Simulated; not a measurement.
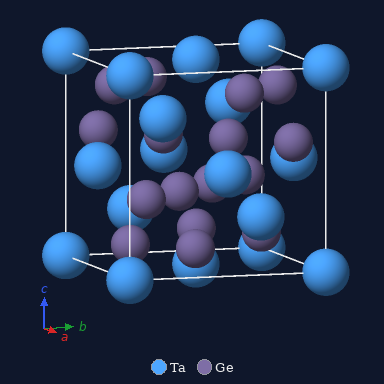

We look at a spheres-only model of the crystal slightly off an axis. Lines trace the edges of the conventional unit cell. Cell: a = 7.49 Å, b = 7.49 Å, c = 7.49 Å, α = 90.00°, β = 90.00°, γ = 90.00°.

The cell started as a structure type filled with these elements by a generator (whether the compound takes this form wasn't checked). Earlier steps of the study may have refined or changed the cell and positions. The program was used for an electronic-structure calculation on it.

Q: State composition, symmetry and coordination.

A: The material is TaGe₂. It takes space group Fd-3m (No. 227) on a face-centred cubic lattice. Among the common structure types it is cubic Laves phase (C15, MgCu₂ type). It has 24 atoms to the cell (8 Ta, 16 Ge). Ta is coordinated by twelve Ge and four Ta (about 3.1 Å to Ge, 3.2 Å to Ta). Ge bonds to six Ta and six Ge (about 3.1 Å to Ta, 2.6 Å to Ge).

The numbers come from an electronic-structure code, DFT PBE, scalar-relativistic, plane waves, PAW, using E_cut = 420 eV, k-points about 0.15 Å⁻¹ apart, Gaussian smearing of 0.1 eV, no spin polarisation.

Q: What is the band gap, if any?

A: No gap: in this calculation bands cross the Fermi level.

Q: Predict the Bader charges.

A: Ta +0.60 e; Ge -0.30 e.

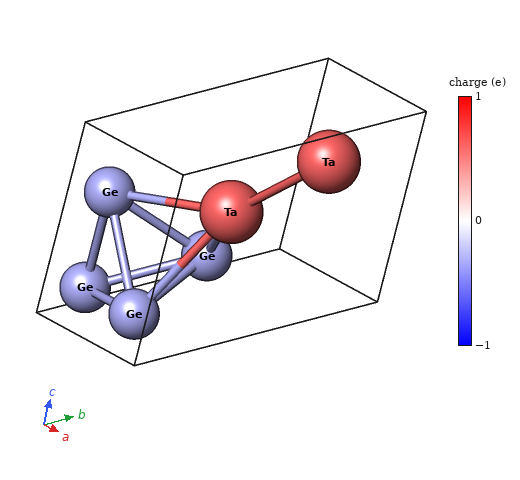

The atoms coloured by those charges. The run's cell of 6 atoms is drawn, so axes and origin can differ from the first picture.

Q: Do the forces and the stress vanish for this geometry?

A: Yes. All forces vanish to within 0.01 eV/Å. The pressure is 0.0 GPa, close to zero.

Cost: the PBE single point behind this (6 atoms in its input) took 34 s of wall time on one thread of AMD EPYC 9R45 (Zen 5), with a peak memory of 0.62 GiB. Launch command: `dft run input.yaml --threads 1 --pin off --max-ram 2560MiB --backend cpu --events-out ev --progress --plain --runs-dir out`. The host was shared, and the program was a development build.
